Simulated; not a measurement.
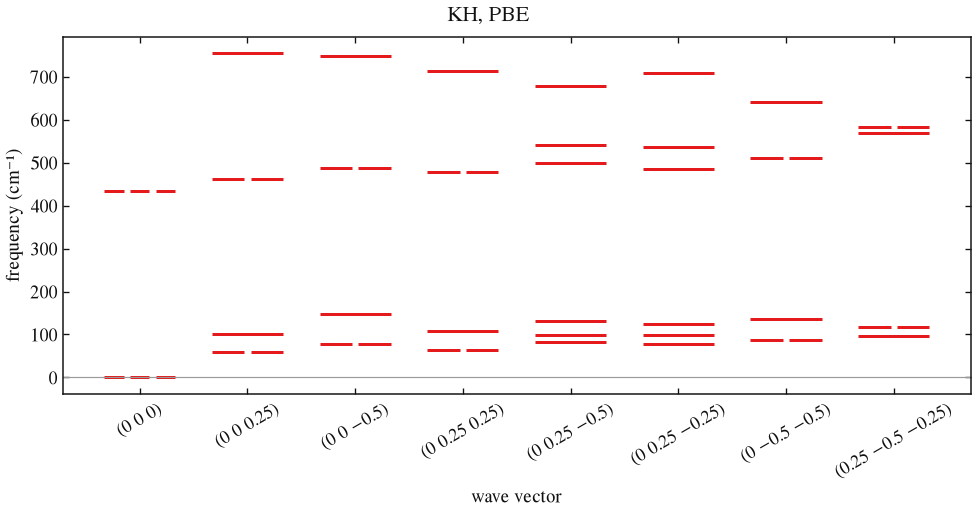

Method: harmonic phonon frequencies at the irreducible points of a q mesh with atoms at rest in the given cell, q in fractions of the reciprocal cell vectors, no long-range term at q = 0, imaginary frequencies are negative, the first points where there are many; plane waves with PAW datasets. Level: PBE, no spin polarisation.

- wave cutoff: 420 eV
- k mesh: 8×8×8
- occupations: fixed
- pressure: 0 GPa
- phonon method: linear response
- q mesh: 4×4×4

Starting cell:
```yaml
crystal:
  lattice:
    - [0.00000, 2.84876, 2.84876]
    - [2.84876, 0.00000, 2.84876]
    - [2.84876, 2.84876, 0.00000]
  atoms:
    - { symbol: K, position: [0.00000, 0.00000, 0.00000] }
    - { symbol: H, position: [0.50000, 0.50000, 0.50000] }
```

**Figure.** Phonon frequencies at several wave vectors (in fractions of the reciprocal vectors of the given cell) for KH, space group Fm-3m (No. 225) (cell built by us, not taken from a database). Imaginary frequencies are drawn as negative.

No frequency is imaginary, so the structure is stable to these displacements at the wave vectors computed. The highest mode among the wave vectors computed lies at 755.6 cm⁻¹, at (0 0 0.25) (at the zone centre itself the field of polar modes is left out).

The PBE phonon run behind this took 75 s of wall time on one thread of Intel Xeon 6975P-C (Granite Rapids). The command was `dft run input.yaml --threads 1 --pin off --max-ram 2048MiB --backend cpu --events-out ev --progress --plain --runs-dir out`. The host was shared, and the program was a development build.
